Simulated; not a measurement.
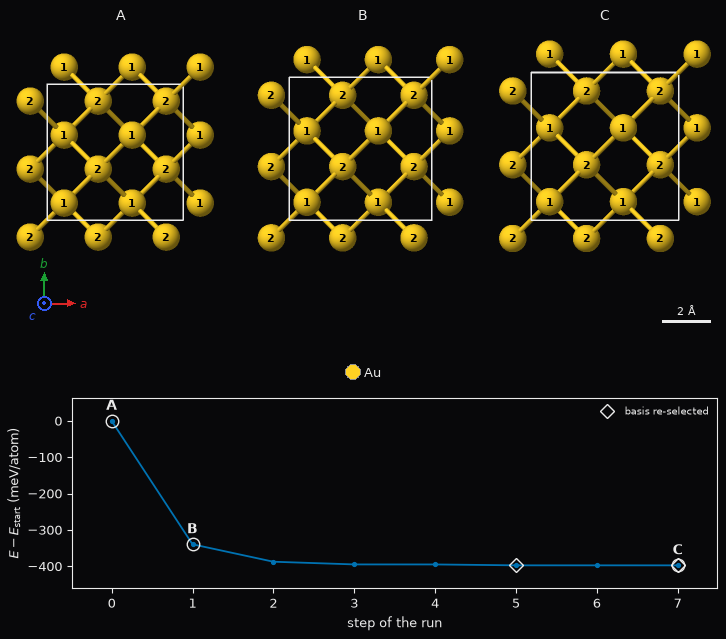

Frames of a relaxation of solid Au (a generated structure, set up in Fd-3m), marked on the history of the run. Style: ball-and-stick. Shown: the conventional cell (4 times the calculation's cell), along the c axis. Lengths and directions refer to the drawn axes.

Phase: diamond.

Theory: DFT, PBE, plane waves (420 eV) with PAW, scalar-relativistic.

The input:
```yaml
crystal:
  lattice:
    - [0.0, 2.8394269867, 2.8394269867]
    - [2.8394269867, 0.0, 2.8394269867]
    - [2.8394269867, 2.8394269867, 0.0]
  atoms:
    - { symbol: Au, position: [0.125, 0.125, 0.125] }
    - { symbol: Au, position: [0.875, 0.875, 0.875] }
hamiltonian:
  xc: pbe
  pseudopotentials:
    kind: paw
    paw:
      Au: "pseudopotentials/Au.paw"
basis:
  ecutwfc: 420
  fft_grid_basis: typed
kpoints:
  mp_grid: { grid: [10, 10, 10], shift: [0, 0, 0] }
magnetization:
  spin_polarized: false
scf:
  occupations: { method: fermi_dirac, width: 0.1 }
relax:
  max_steps: 60
  f_tol: 0.01
  cell: {}
```

Command:
```bash
dft run input.yaml --threads 1 --pin off --max-ram 3584MiB --backend cpu --events-out ev --progress --plain --runs-dir out
```

Describe the path.

After 5 accepted moves (7 points after the start) the energy has fallen by 397 meV per atom. All forces vanish by symmetry, so only the cell relaxes. The pressure goes from 26.30 to 0.01 GPa. At 2 points the geometry stayed and the basis and grid were re-selected for the new cell (energy shift of 2.4 meV per atom at most each time). No atom moves by more than 0.005 Å relative to the cell. Cell: a = b = c 5.679 → 6.160 Å (+8.5 %). Volume +27.6 %. Among the contacts that change: Au1–Au2 2.459 → 2.667 Å. The space group stays Fd-3m (No. 227). Energy changes below include the shifts from bases selected anew. From step 0 to 1: volume +15.3 %, energy −339 meV per atom. From step 1 to 7: volume +10.6 %, energy −57.9 meV per atom.

| step | E − E(0), meV/atom | pressure, GPa | volume, Å³/atom | note |
| --- | --- | --- | --- | --- |
| 0 | 0.00 | 26.30 | 22.892 |  |
| 1 | -339.47 | 7.30 | 26.406 |  |
| 2 | -387.41 | 2.40 | 28.056 |  |
| 3 | -394.84 | -0.16 | 29.216 |  |
| 4 | -394.90 | 0.00 | 29.138 |  |
| 5 | -397.35 | 0.16 | 29.138 | same geometry, new basis |
| 6 | -397.37 | 0.01 | 29.217 |  |
| 7 | -397.39 | 0.01 | 29.217 | same geometry, new basis |

Cost: the PBE relaxation behind this (2 atoms in its input) needed 23 s of wall time on one thread of Intel Xeon Platinum 8259CL (Skylake/Cascade Lake). The host was shared, and the program was a development build.
